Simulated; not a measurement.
System: PbSe, space group P6_3/mmc (No. 194), 4 atoms in the cell, relaxed with r2SCAN; a = 5.174 Å, c = 6.213 Å (hexagonal axes). Starting point: PBE, built-in PAW set, no spin polarisation, no spin-orbit coupling, 6×6×2 k mesh, 420 eV cutoff, fixed occupations. Many-body step: G0W0 with empty bands 234, screening cutoff 80 eV and frequency treatment contour deformation.

In PBE the smallest gap over these k points is 1.13 eV, with direct gaps of 1.13 eV at H, 2.02 eV at L and 2.94 eV at K.

What does G0W0 give?

Over the k points that were corrected, the smallest gap goes from 1.13 eV in PBE (direct at H) to 1.44 eV in G0W0 (direct at H), a change of +0.31 eV (+27 %). Counted from the valence top, the lowest empty level moves by +0.31 eV at H, +0.32 eV at L and +0.37 eV at K; over the 10 points that were corrected the shifts run from +0.16 to +0.37 eV: a spread of 0.21 eV on a mean of 0.27 eV, so one scissor shift doesn't describe this level. Only two empty levels a point were corrected, so a higher one could drop under them. The top filled level also moves against the valence top, by −0.13 eV at Γ. Down to 1.9 eV under the top, the filled levels drop by about 0.07 eV more for each eV of depth, so the valence band is stretched by about 7 %.

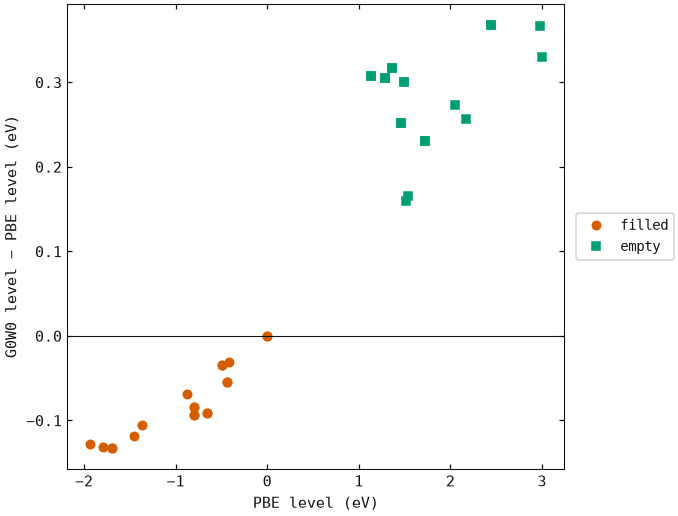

Change of each level from PBE to G0W0 against its PBE energy, both sets counted from their own valence top.

| k point | PBE direct gap (eV) | G0W0 direct gap (eV) |
| --- | --- | --- |
| H | 1.13 | 1.44 |
| L | 2.02 | 2.43 |
| K | 2.94 | 3.34 |

The k mesh is coarse (spacing up to 0.51 Å⁻¹), so the values aren't converged. Spin-orbit coupling is left out, which matters for Pb and Se. The usual form of PbSe is rocksalt. Bands, cutoffs and mesh are finite, so these values aren't at the basis limit.

Cost: the run behind this (4 atoms in its input) needed 1.9 min (wall time) on 2 threads of Intel Xeon 6975P-C (Granite Rapids), with a peak memory of 0.76 GiB. The command was `dft run input.yaml --threads 2 --pin off --max-ram 3686MiB --backend cpu --events-out ev --progress --plain --runs-dir out`. The host was shared, and the program was a development build.
